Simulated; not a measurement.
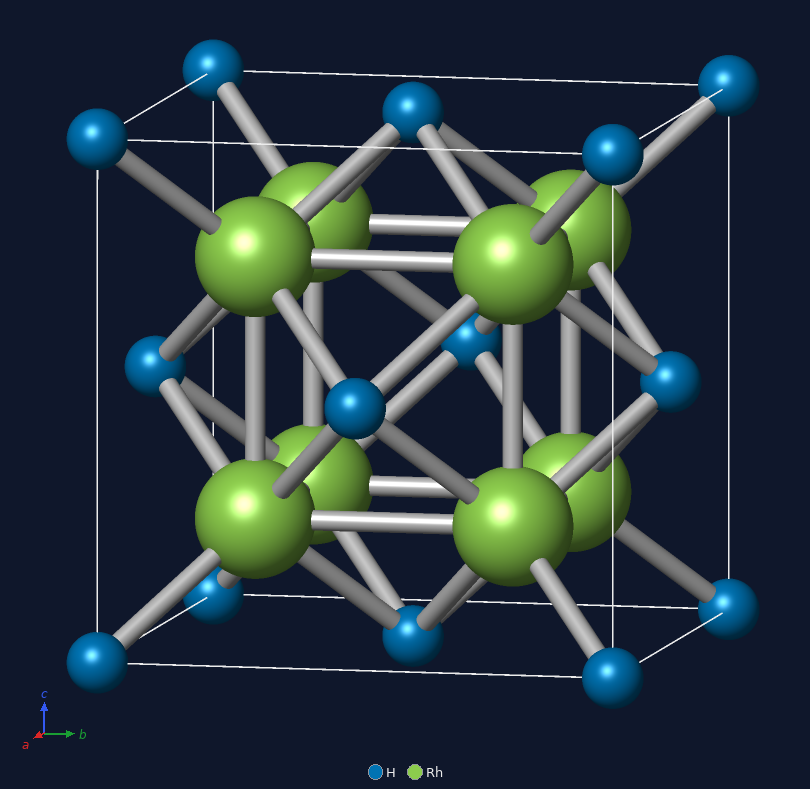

Ball-and-stick representation of a periodic structure, projected slightly off an axis. The conventional unit cell is outlined; an atom on or near a face, edge or corner is repeated at each equivalent position. Cell: a = 5.15 Å, b = 5.15 Å, c = 5.15 Å, α = 90.00°, β = 90.00°, γ = 90.00°.

The cell started as a random cell made by a generator, so it need not be a real form of the compound. Earlier steps of the study may have refined or changed the cell and positions. It was the input of a calculation with the program.

What can be read from this drawing?

The solid is HRh$_{2}$. The structure has Fm-3m (No. 225) symmetry and a face-centred cubic lattice. Type of structure: fluorite (CaF₂ type). One cell contains 4 H, 8 Rh, 12 atoms in all. With all contacts inside bonding distance counted, the coordination numbers are H 8 and Rh 10.

Method: DFT PBE, scalar-relativistic, plane waves, PAW; cutoff 420 eV, k-points about 0.13 Å⁻¹ apart, Gaussian smearing of 0.1 eV, no spin polarisation.

What does the calculation say: metal or gapped?

No gap: in this calculation bands cross the Fermi level.

State the Bader charges by element.

H -0.03 e; Rh +0.01 e.

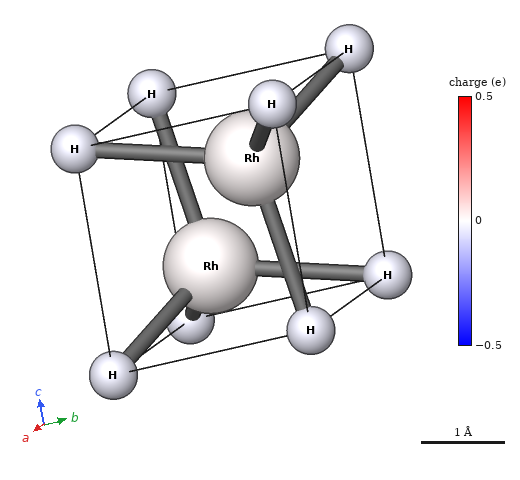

The atoms coloured by those charges. The run's cell of 3 atoms is drawn, so axes and origin can differ from the first picture.

Is this the optimised geometry for these settings?

Yes. All forces vanish to within 0.01 eV/Å. The pressure is 0.0 GPa, close to zero.

Run time: the PBE single point behind this (3 atoms in its input) took 43 s of wall time on one thread of Arm Neoverse N1, with a peak memory of 0.44 GiB. The command was `dft run input.yaml --threads 1 --pin off --max-ram 2048MiB --backend cpu --events-out ev --progress --plain --runs-dir out`. The host was shared with other jobs. The program was a development build.
